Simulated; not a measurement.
**NaF (001) on W(100): work function and capacitance**

How does NaF (001) on W(100) act as a gate dielectric or work-function layer?

Calculated with an electronic-structure code; plane-wave DFT, PBE-D3(BJ), built-in PAW.

**1. Set-up**

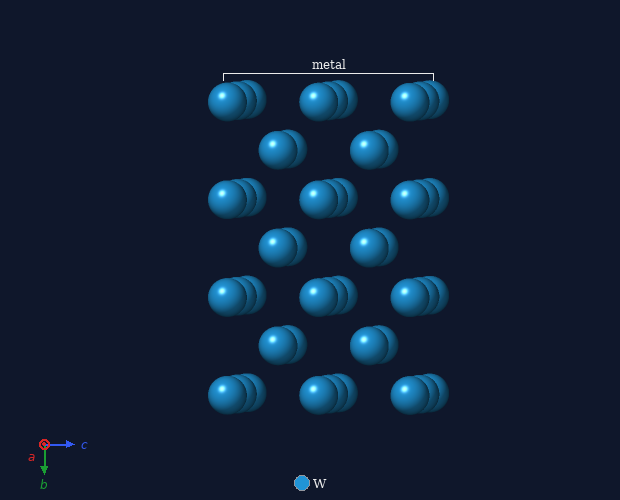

Start, viewed from the side, with the c axis across the page; tungsten blue. 2×3×1 cells are drawn. Some periodic images of atoms are drawn too.

The cell holds 5 atoms: 5 W. Cell: a = 3.274 Å, b = 3.274 Å, c = 24.143 Å, α = 90.0°, β = 90.0°, γ = 90.0°. Vacuum lies along c.

**2. The bare metal**

The metal alone, strained to the film's lattice, gives the work function from which the change is counted. The dipole correction removes the false field that a one-sided slab makes across the periodic vacuum, so each face gets a flat vacuum level of its own.

File input.yaml:

```yaml
crystal:
  lattice:
    - [3.2739044, 0.0, 0.0]
    - [0.0, 3.2739044, 0.0]
    - [0.0, 0.0, 24.1434729373]
  atoms:
    - { symbol: W, position: [0.0, 0.0, 0.3727715571] }
    - { symbol: W, position: [0.5, 0.5, 0.4363857785] }
    - { symbol: W, position: [0.0, 0.0, 0.5] }
    - { symbol: W, position: [0.5, 0.5, 0.5636142215] }
    - { symbol: W, position: [0.0, 0.0, 0.6272284429] }
kpoints:
  mp_grid: { grid: [10, 10, 1] }
hamiltonian:
  xc: pbe
  dispersion: d3bj
scf:
  occupations: { method: fermi_dirac, width: 0.1 }
  convergence: { dr2_threshold: 1.0e-09 }
efield:
  axis: 3
  dipole_correction: true
  ramp_position: 0.97
  ramp_width: 0.06
relax:
  f_tol: 0.005
  max_steps: 90
  constraints: [{ sites: [0, 1] }]
output:
  write_potential: true
  write_density: true
  volumetric_format: npy
```

Launch:

```console
$ dft run input.yaml --threads 4 --pin off --max-ram 12288MiB --backend cpu --events-out ev --progress --plain --runs-dir out
```

Numbers of over 12 decimals in the logs are rounded to 6 here.

Output:

```text
Engine: dft, aarch64-unknown-linux-gnu
Pseudopotentials: kind: paw
Pseudopotential: W, paw, valence charge 14, recommended cutoff 420 eV (normal), W.paw
Functional definition: PBE
  parameter kappa = 0.804
  parameter beta = 0.066725
  exchange = pbe_x(kappa = kappa, mu = beta*pi^2/3)
  correlation = pbe_c(beta = beta)
Crystal: 5 atoms, lattice volume = 258.781 Å³
Basis set: ecut = 420 eV, 5113 PW (Γ), exchange–correlation on 48×48×324 points (8 copies of the dense FFT grid, shifted against one another)
Bands: 42, of which v1, the nominal top of the filled ones, is band 35 counted from 1 (34 counted from 0)
Symmetry: 8 space group operations
k-points: 21 of 100
Non-local potential: W, projectors of the file, l = 0: 3, l = 1: 2, l = 2: 2, l = 3: 1
PAW form: soft (Blöchl's): semilocal exchange-correlation on the pseudo side does not see the compensation charge
PAW one-centre angular grid: W, 590 points (default); XC on 64 Gauss nodes
Initial density: superposition of atomic densities (neutral atoms: chi_scale 0, normalization atom), corrected by the library's trained network
Initial wavefunctions: pseudopotential atomic-orbital guess
Functional: x = pbe(κ = 0.804, μ = 0.219515), c = pbe(β = 0.066725)
SCF iter   1: F=—  HF=-51920.588896 eV  |F-HF|=—  |Δ(HF+E_count)|=         —  Δρ=6.21e-3  dr2=6.52e-1  ethr=1.77e-3  p=0.000 e·Å  D=2.52e-13 V/Å  ΔV_dip=-0.00 eV  dr2_dipole=3.29e-7  V_vac-E_F(+/−)=4.37/4.37 eV  ⟨swp⟩=8.7  Hψ=4238  notcnv=0
efield: sawtooth ramp at fractional position 0.9700 (set: `efield.ramp_position`, or a place that a band, a saddle search or an elastic batch's reference lends), width 0.0600; the density the first Hamiltonian is built on has a dipole p = 0.000 e·Å; the dipole correction subtracts the counter field D = 2.52e-13 V/Å, which shifts the + side's vacuum level by -0.00 eV against the − side's; the planar-averaged density in the ramp window peaks in size at 1.6e-5 e/Å³
preconditioner: auto → LDOS  [metal: Δε(μ)=0.037 eV  Ē_g=4.029 eV  σ=0.100 eV  W_gap=0.09  n_scr=52 (ndim 8)  ℏωp=12.6 eV  f_vac=0.582  D(μ)=6.40/eV (n_scr^D=44)  β→1.0]
SCF iter   2: F=—  HF=-51920.556775 eV  |F-HF|=—  |Δ(HF+E_count)|=   3.21e-2  Δρ=4.96e-3  dr2=1.66e-1  ethr=9.31e-4  p=0.000 e·Å  D=9.70e-6 V/Å  ΔV_dip=-0.00 eV  dr2_dipole=6.17e-7  V_vac-E_F(+/−)=4.18/4.18 eV  ⟨swp⟩=2.7  Hψ=1388  notcnv=0
SCF iter   3: F=—  HF=-51920.542869 eV  |F-HF|=—  |Δ(HF+E_count)|=   1.39e-2  Δρ=1.42e-3  dr2=1.97e-2  ethr=2.37e-4  p=0.000 e·Å  D=4.28e-6 V/Å  ΔV_dip=-0.00 eV  dr2_dipole=5.40e-8  V_vac-E_F(+/−)=4.19/4.19 eV  ⟨swp⟩=2.0  Hψ=1304  notcnv=0
SCF iter   4: F=—  HF=-51920.542123 eV  |F-HF|=—  |Δ(HF+E_count)|=   7.47e-4  Δρ=3.83e-4  dr2=1.04e-3  ethr=2.81e-5  p=0.000 e·Å  D=1.29e-6 V/Å  ΔV_dip=-0.00 eV  dr2_dipole=3.13e-10  V_vac-E_F(+/−)=4.16/4.16 eV  ⟨swp⟩=2.0  Hψ=1126  notcnv=0
SCF iter   5: F=—  HF=-51920.542131 eV  |F-HF|=—  |Δ(HF+E_count)|=   8.58e-6  Δρ=1.56e-4  dr2=6.03e-5  ethr=1.48e-6  p=0.000 e·Å  D=6.10e-7 V/Å  ΔV_dip=-0.00 eV  dr2_dipole=1.53e-10  V_vac-E_F(+/−)=4.14/4.14 eV  ⟨swp⟩=2.4  Hψ=1239  notcnv=0
SCF iter   6: F=—  HF=-51920.542210 eV  |F-HF|=—  |Δ(HF+E_count)|=   7.87e-5  Δρ=4.44e-5  dr2=5.79e-6  ethr=8.61e-8  p=0.000 e·Å  D=2.98e-7 V/Å  ΔV_dip=-0.00 eV  dr2_dipole=5.86e-11  V_vac-E_F(+/−)=4.13/4.13 eV  ⟨swp⟩=3.3  Hψ=1699  notcnv=0
SCF iter   7: F=—  HF=-51920.542519 eV  |F-HF|=—  |Δ(HF+E_count)|=   3.09e-4  Δρ=1.11e-5  dr2=2.65e-7  ethr=8.27e-9  p=0.000 e·Å  D=2.29e-7 V/Å  ΔV_dip=-0.00 eV  dr2_dipole=8.54e-13  V_vac-E_F(+/−)=4.13/4.13 eV  ⟨swp⟩=2.1  Hψ=1255  notcnv=0
SCF iter   8: F=—  HF=-51920.542519 eV  |F-HF|=—  |Δ(HF+E_count)|=   5.61e-7  Δρ=2.40e-6  dr2=3.07e-8  ethr=3.78e-10  p=0.000 e·Å  D=1.38e-7 V/Å  ΔV_dip=-0.00 eV  dr2_dipole=3.16e-13  V_vac-E_F(+/−)=4.13/4.13 eV  ⟨swp⟩=3.4  Hψ=1874  notcnv=0
SCF iter   9: F=—  HF=-51920.542519 eV  |F-HF|=—  |Δ(HF+E_count)|=   3.86e-8  Δρ=6.58e-7  dr2=1.19e-9  ethr=4.39e-11  p=0.000 e·Å  D=6.85e-8 V/Å  ΔV_dip=-0.00 eV  dr2_dipole=3.24e-12  V_vac-E_F(+/−)=4.13/4.13 eV  ⟨swp⟩=2.9  Hψ=1649  notcnv=0
SCF iter  10: F=-51920.542519 eV  HF=-51920.542519 eV  |F-HF|=2.91e-10  |Δ(HF+E_count)|=   4.29e-9  Δρ=1.90e-7  dr2=3.10e-10  ethr=1.43e-12  p=0.000 e·Å  D=3.54e-8 V/Å  ΔV_dip=-0.00 eV  dr2_dipole=1.14e-13  V_vac-E_F(+/−)=4.13/4.13 eV  ⟨swp⟩=10.3  Hψ=5911  notcnv=0
WARN: dispersion: an atom stands within reach of a switch of its C6 between two reference coordination numbers of its element: through that C6 alone, e_disp changes by 0.025 eV or more while the distances to its neighbours run over a stretch of 0.05 Å that contains this geometry (sites counted from 0 in the run's list of atoms or, in a supercell that it derives, in that cell's: here a list of 5) — site 0 (W): coordination number 6.702 (about 6.32 to 7.08 with every neighbour 0.05 Å farther or nearer), switch near 6.422 between the references 10.915 (weight 1.00) and 1.929 (weight 0.00), e_disp changing by some 0.13 eV; [rest of the remark cut]
SCF 1 converged in 10 iterations: F = -51920.542519 eV  dr2 = 3.10e-10
  greatest PAW one-centre occupation: 1.000 electrons in one spin orbital (limit 2), on the W atom at site 1 (counted from 0), in its partial waves of l = 0
relax step   1: F+E_penalty+E_count = -51920.54251945 eV  Δ(F+E_penalty+E_count) = +0.000e0 eV  max|allowed force component| = 2.112e0 eV/Å  Δτ_max = 0.0000 Å  (10 SCF iters, accepted)
Initial density: handed on by an earlier stage of this run
Initial wavefunctions: those handed on with the density
SCF iter   1: F=—  HF=-51920.726399 eV  |F-HF|=—  |Δ(HF+E_count)|=         —  Δρ=1.28e-2  dr2=3.56e0  ethr=3.10e-3  p=0.000 e·Å  D=4.39e-7 V/Å  ΔV_dip=-0.00 eV  dr2_dipole=1.05e0  V_vac-E_F(+/−)=4.17/4.17 eV  ⟨swp⟩=6.5  Hψ=2748  notcnv=0
efield: sawtooth ramp at fractional position 0.9700 (set: `efield.ramp_position`, or a place that a band, a saddle search or an elastic batch's reference lends), width 0.0600; the density the first Hamiltonian is built on has a dipole p = 0.000 e·Å; the dipole correction subtracts the counter field D = 4.39e-7 V/Å, which shifts the + side's vacuum level by -0.00 eV against the − side's; the planar-averaged density in the ramp window peaks in size at 9.5e-7 e/Å³
preconditioner: auto → LDOS  [metal: Δε(μ)=0.035 eV  Ē_g=4.157 eV  σ=0.100 eV  W_gap=0.09  n_scr=52 (ndim 8)  ℏωp=12.6 eV  f_vac=0.592  D(μ)=6.22/eV (n_scr^D=44)  β→1.0]
[...]
WARN: dispersion: an atom stands within reach of a switch of its C6 between two reference coordination numbers of its element: through that C6 alone, e_disp changes by 0.025 eV or more while the distances to its neighbours run over a stretch of 0.05 Å that contains this geometry (sites counted from 0 in the run's list of atoms or, in a supercell that it derives, in that cell's: here a list of 5) — site 0 (W): coordination number 6.771 (about 6.40 to 7.14 with every neighbour 0.05 Å farther or nearer), switch near 6.422 between the references 10.915 (weight 1.00) and 1.929 (weight 0.00), e_disp changing by some 0.11 eV. [rest of the remark cut]
SCF 3 converged in 10 iterations: F = -51920.768518 eV  dr2 = 7.17e-10
relax step   3: F+E_penalty+E_count = -51920.76851799 eV  Δ(F+E_penalty+E_count) = -1.433e-1 eV  max|allowed force component| = 3.859e-1 eV/Å  Δτ_max = 0.1786 Å  (10 SCF iters, accepted)
[...]
relax step   4: F+E_penalty+E_count = -51920.78770337 eV  Δ(F+E_penalty+E_count) = -1.919e-2 eV  max|allowed force component| = 1.299e-1 eV/Å  Δτ_max = 0.0961 Å  (11 SCF iters, accepted)
[...]
relax step   5: F+E_penalty+E_count = -51920.78854584 eV  Δ(F+E_penalty+E_count) = -8.425e-4 eV  max|allowed force component| = 2.134e-2 eV/Å  Δτ_max = 0.0169 Å  (9 SCF iters, accepted)
SCF iter   1: F=—  HF=-51920.788237 eV  |F-HF|=—  |Δ(HF+E_count)|=         —  Δρ=5.94e-5  dr2=6.09e-5  ethr=7.33e-7  p=0.003 e·Å  D=2.38e-3 V/Å  ΔV_dip=-0.06 eV  dr2_dipole=1.81e-5  V_vac-E_F(+/−)=4.08/4.13 eV  ⟨swp⟩=2.0  Hψ=1362  notcnv=0
efield: sawtooth ramp at fractional position 0.9700 (set: `efield.ramp_position`, or a place that a band, a saddle search or an elastic batch's reference lends), width 0.0600; the density the first Hamiltonian is built on has a dipole p = 0.003 e·Å; the dipole correction subtracts the counter field D = 2.38e-3 V/Å, which shifts the + side's vacuum level by -0.06 eV against the − side's; the planar-averaged density in the ramp window peaks in size at 1.6e-6 e/Å³
preconditioner: auto → LDOS  [metal: Δε(μ)=0.047 eV  Ē_g=4.107 eV  σ=0.100 eV  W_gap=0.12  n_scr=52 (ndim 8)  ℏωp=12.6 eV  f_vac=0.590  D(μ)=6.19/eV (n_scr^D=42)  β→1.0]
SCF iter   2: F=—  HF=-51920.788271 eV  |F-HF|=—  |Δ(HF+E_count)|=   3.39e-5  Δρ=1.83e-5  dr2=3.67e-6  ethr=8.70e-8  p=0.003 e·Å  D=2.37e-3 V/Å  ΔV_dip=-0.06 eV  dr2_dipole=9.91e-9  V_vac-E_F(+/−)=4.08/4.13 eV  ⟨swp⟩=1.6  Hψ=1119  notcnv=0
SCF iter   3: F=—  HF=-51920.788562 eV  |F-HF|=—  |Δ(HF+E_count)|=   2.91e-4  Δρ=8.41e-6  dr2=7.71e-7  ethr=5.24e-9  p=0.003 e·Å  D=2.40e-3 V/Å  ΔV_dip=-0.06 eV  dr2_dipole=1.20e-10  V_vac-E_F(+/−)=4.08/4.13 eV  ⟨swp⟩=2.8  Hψ=1475  notcnv=0
SCF iter   4: F=—  HF=-51920.788562 eV  |F-HF|=—  |Δ(HF+E_count)|=   1.32e-8  Δρ=1.69e-6  dr2=1.73e-8  ethr=1.10e-9  p=0.003 e·Å  D=2.39e-3 V/Å  ΔV_dip=-0.06 eV  dr2_dipole=1.04e-9  V_vac-E_F(+/−)=4.08/4.13 eV  ⟨swp⟩=2.0  Hψ=1156  notcnv=0
SCF iter   5: F=—  HF=-51920.788562 eV  |F-HF|=—  |Δ(HF+E_count)|=   1.34e-8  Δρ=5.99e-7  dr2=1.65e-9  ethr=2.47e-11  p=0.003 e·Å  D=2.39e-3 V/Å  ΔV_dip=-0.06 eV  dr2_dipole=1.05e-12  V_vac-E_F(+/−)=4.08/4.13 eV  ⟨swp⟩=2.7  Hψ=1646  notcnv=0
SCF iter   6: F=-51920.788562 eV  HF=-51920.788562 eV  |F-HF|=2.18e-11  |Δ(HF+E_count)|=   3.93e-9  Δρ=2.05e-7  dr2=3.00e-10  ethr=1.43e-12  p=0.003 e·Å  D=2.39e-3 V/Å  ΔV_dip=-0.06 eV  dr2_dipole=5.22e-11  V_vac-E_F(+/−)=4.08/4.13 eV  ⟨swp⟩=9.9  Hψ=5867  notcnv=0
WARN: dispersion: an atom stands within reach of a switch of its C6 between two reference coordination numbers of its element: through that C6 alone, e_disp changes by 0.025 eV or more while the distances to its neighbours run over a stretch of 0.05 Å that contains this geometry (sites counted from 0 in the run's list of atoms or, in a supercell that it derives, in that cell's: here a list of 5) — site 0 (W): coordination number 6.736 (about 6.36 to 7.11 with every neighbour 0.05 Å farther or nearer), switch near 6.422 between the references 10.915 (weight 1.00) and 1.929 (weight 0.00), e_disp changing by some 0.12 eV. [rest of the remark cut]
SCF 6 converged in 6 iterations: F = -51920.788562 eV  dr2 = 3.00e-10
relax step   6: F+E_penalty+E_count = -51920.78856234 eV  Δ(F+E_penalty+E_count) = -1.649e-5 eV  max|allowed force component| = 1.064e-4 eV/Å  Δτ_max = 0.0010 Å  (6 SCF iters, accepted)
NSCF: frozen V_eff on 21 k-points
the band table was solved once a step of the walk had ended and its energy, with any forces and stress, was formed, with the checks that follow a solve (4233 applications of the Hamiltonian). They found nothing against the state; the energy, forces and stress were not computed again (output.eigenvalues in the input reference)
WARN: The output density's exchange-correlation potential varies sharply where the density is thin. Do not read a vacuum level from v_tot or v_xc, or from such a field of the output density. On a cell that repeats whose density bears no net charge and no dipole along the vacuum's axis use v_es (v_loc + v_h of the components); under efield.dipole_correction with no amplitude use v_es + v_field, which holds any externa [...]
SCF converged after 6 iterations
Free energy (F): -51920.788562 eV
Harris-Foulkes:  -51920.788562 eV  (|F-HF|=2.18e-11)
Internal energy: -51920.587623 eV  (E = F + TS)
E sigma→0 (E₀):  -51920.688093 eV
Entropy (-TS):   -0.200939 eV (-40.188 meV/atom)
Fermi energy:    4.153546 eV
Dipole field:    D = 0.002386 V/Å  (p = 0.003412 e·Å, saw-weighted, corrected)
Work function:   Φ+ = 4.0755 eV   Φ− = 4.1331 eV
Levels:          The Fermi level and band energies are counted from a zero that moves with the ramp; work functions are not
--- Per-component energies (eV) ---
  E_band       = -1677.575033
  E_kinetic    = 2232.449693
  E_local      = -82309.867436  (includes V_loc(G=0)·N_el)
  E_nonlocal   = 7.949873
  E_hartree    = 40098.717641
  E_xc         = -1324.791482
  E_vxc        = -1180.866187  (∫ρ·V_xc dr)
  E_paw        = -42812.483373  (= ΣΔE_a)
  E_vpaw       = -624.681315  (= ΣTr[D̂ρ^β])
  E_aug_tail   = -0.000301  (compensation charges beyond the density's cutoff)
  E_efield     = 0.000004  (sawtooth field / dipole correction)
  E_vefield    = 0.005479  (∫n·V_field dr)
  E_ewald      = 32189.668087
  E_disp       = -2.230330  (pairwise vdW)
  E_smearing   = -0.200939  (= −TS)
  E_closure    = -0.000000  (closes the sum)
  Σ components = -51920.788562   (vs F -51920.788562, Δ=0.00e0)
--- Forces (eV/Å), atoms counted from 1 ---
  atom   1  W      0.00000000     0.00000000     1.86108149
  atom   2  W     -0.00000000     0.00000000    -1.86103532
  atom   3  W      0.00000000     0.00000000    -0.00006397
  atom   4  W      0.00000000     0.00000000    -0.00008568
  atom   5  W     -0.00000000     0.00000000     0.00010642
  max |Σ_I F_I| component: 2.94e-6 eV/Å
--- Band table (eV; the first three rows and the last of 21) ---
  k-point 0: bands = [... 31 lower, 3.4753, 3.4753, 3.7100, 3.8685, 4.0013, 4.0670, 4.0670, 4.5696, ... 3 higher]
  k-point 1: bands = [... 31 lower, 3.3466, 3.5938, 3.7405, 3.8372, 3.9848, 4.4495, 4.4562, 4.8858, ... 3 higher]
  k-point 2: bands = [... 31 lower, 2.9069, 3.2750, 3.5871, 3.7255, 4.5218, 4.7371, 4.9912, 5.0232, ... 3 higher]
  k-point 20: bands = [... 31 lower, 2.9113, 2.9113, 5.3095, 5.5707, 5.5707, 5.7223, 5.9564, 6.1535, ... 3 higher]
--- Relaxed structure (6 steps of the walk, 6 accepted, 0 SCFs on fresh bases) ---
  F+E_penalty+E_count = -51920.78856234 eV   max|allowed force component| = 1.064e-4 eV/Å
  atoms:
    - { symbol: W, position: [0.0, 0.0, 0.372772] }
    - { symbol: W, position: [0.5, 0.5, 0.436386] }
    - { symbol: W, position: [0, 0.0, 0.498703] }
    - { symbol: W, position: [0.5, 0.5, 0.565464] }
    - { symbol: W, position: [0, 0.0, 0.619892] }
```

It took 33 s on 4 threads of Arm Neoverse V1, shared host; peak memory 0.63 GiB; 2.1 min of CPU time.

The steps of the relaxation:

```csv
step,energy less that of the first step (eV),largest force component (eV/Å)
1,0.0000,2.1118
2,-0.0827,1.9764
3,-0.2260,0.3859
4,-0.2452,0.1299
5,-0.2460,0.0213
6,-0.2460,0.0001
```

The run keeps the 8 symmetry operations that it works with, so distortions that break them were not tested.

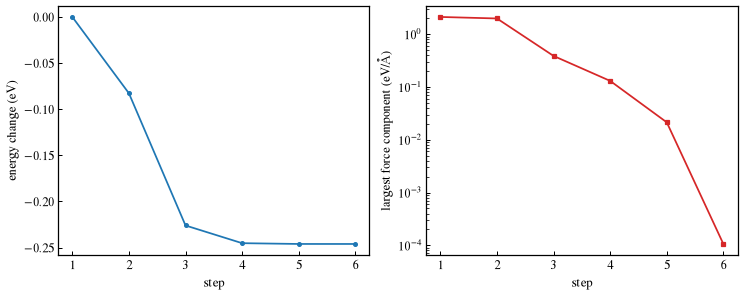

Energy and largest force along the relaxation.

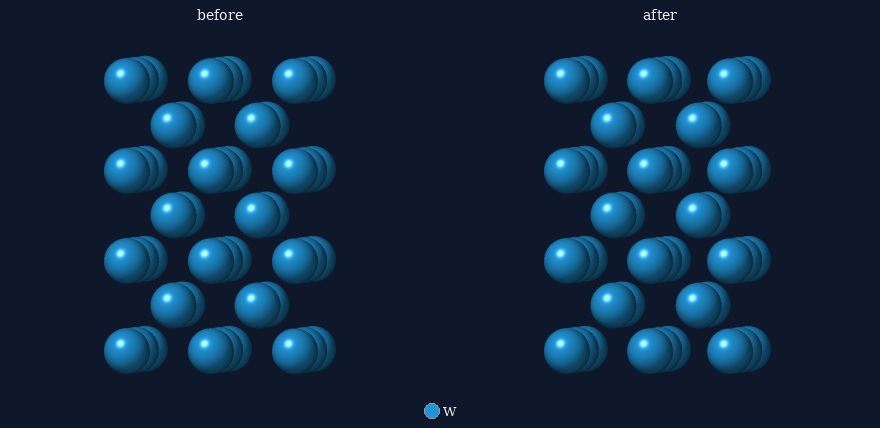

The structure before and after the relaxation, drawn at the same scale.

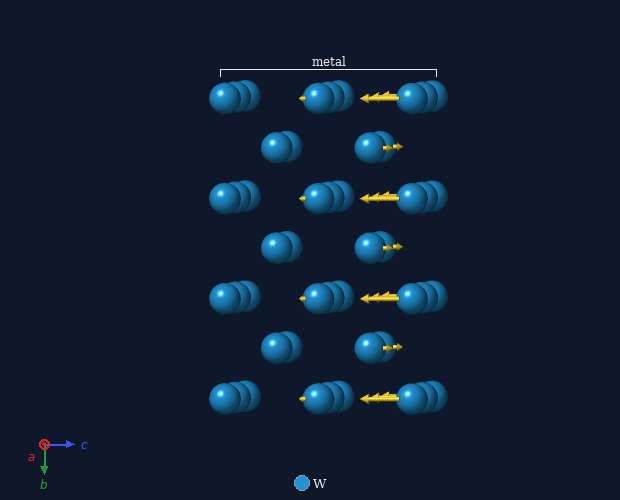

Displacements in the relaxation, exaggerated; the longest in the cell stands for 0.18 Å. 2×3×1 cells are drawn. Some periodic images of atoms are drawn too.

The atoms that moved most (Å):

```csv
atom,dx,dy,dz,length
W5,0.000,0.000,-0.177,0.177
W4,0.000,0.000,0.045,0.045
W3,0.000,0.000,-0.031,0.031
```

Final coordinates:

```xyz
5
Lattice="3.2739 0.0000 0.0000 0.0000 3.2739 0.0000 0.0000 0.0000 24.1435" Properties=species:S:1:pos:R:3
W     0.0000    0.0000    9.0000
W     1.6370    1.6370   10.5359
W     0.0000    0.0000   12.0404
W     1.6370    1.6370   13.6523
W     0.0000    0.0000   14.9664
```

Numbers from this step:

| Quantity | Value |
| --- | --- |
| energy at zero smearing | -51920.6881 eV |
| work function, upper face | 4.076 eV |
| work function, lower face | 4.133 eV |
| dipole along the normal | 0.003412 e·Å |
| step between the vacuum levels | -0.05761 eV |

Running mean over 1.536 and then 2.315 Å of the planar mean; the ramp of the sawtooth is left out. Table of electron's electrostatic potential energy less the Fermi level by z:

```csv
z (Å),electron's electrostatic potential energy less the Fermi level (eV)
4,4.13
6,3.92
8,-2.91
10,-11.7
12,-11.9
14,-12.6
16,-2.91
18,3.89
20,4.07
```

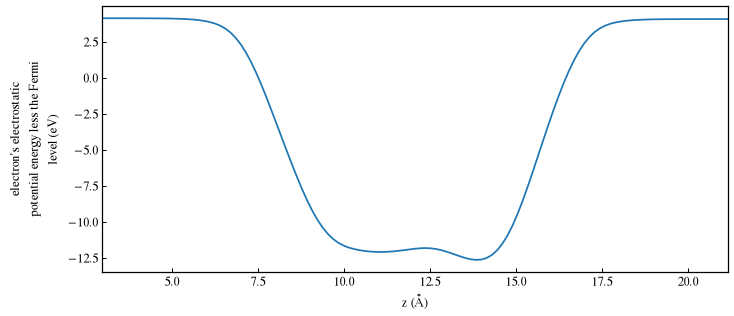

Electron's electrostatic potential energy less the Fermi level against z.

The relaxation took 6 steps and lowered the energy by 0.25 eV; the largest force on the free atoms ends at 1.1e-4 eV/Å.

The work function of the upper face is 4.08 eV.

[end of part 1 of 6]

[Logs are printed without paths, hosts, clocks, repeated set-up lines and the standing remarks that a program may print on its own settings, such as how far it seeks lower states.]

[Hosts, paths, dates, database ids (printed as entryN), source tags and the programs' standing remarks are cut or masked in the printed files.]

[Maps of the electrostatic potential energy from the program leave out the sawtooth potential of an applied field or a dipole correction, so their vacuum need not be flat; planar profiles and work functions include it.]
